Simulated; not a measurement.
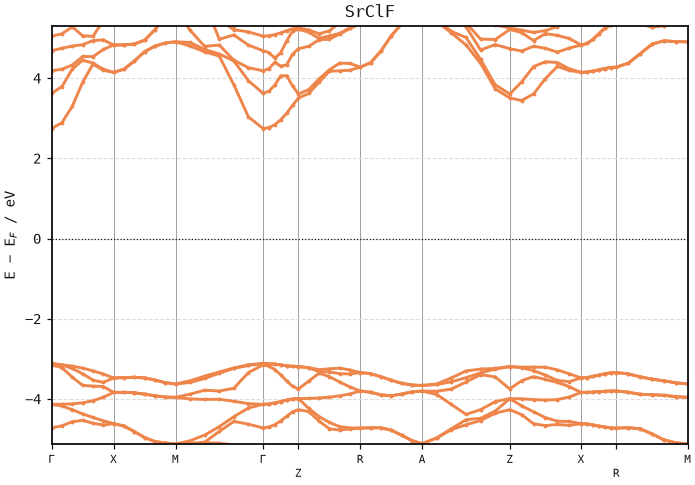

Band structure. Energies are counted from the Fermi level. The path runs straight from each named point to the next. The path has few k points, so lines between them are rough.

Which Bravais lattice do the labels of the path belong to?

Answer. A primitive tetragonal lattice: the path Γ–X–M–Γ–Z–R–A–Z–X–R–M runs through the special points of its Brillouin zone.

The material is SrClF, space group P4/nmm (No. 129), 6 atoms in the cell; a = 3.96 Å, b = 3.96 Å, c = 6.93 Å, α = 90.00°, β = 90.00°, γ = 90.00°.

DFT with PBE, PAW plane waves, no spin polarisation, 7×7×4 k mesh, Fermi-Dirac smearing of 0.1 eV.

Metal, semiconductor or insulator, and what is the gap?

Answer. An insulator. The gap along this path is 5.86 eV and direct: both edges lie at Γ.

What are the direct gaps at Z, R and M?

Answer. The direct gaps are 6.70 eV at Z, 7.61 eV at R and 8.53 eV at M.

How many bands meet at the valence-band top?

Answer. Two bands meet at the valence-band top at Γ: it is doubly degenerate (spin aside). The next level lies only 0.04 eV lower.

The structure was built from a prototype or by substitution, so it need not be a known phase. The atoms aren't at rest in this cell (largest force 0.8 eV/Å), so the relaxed material can differ. The cell is at 9 GPa in this functional.

Cost: the run behind this (6 atoms in its input) took 32 s of wall time on one thread (processor not recorded). The program was a development build.
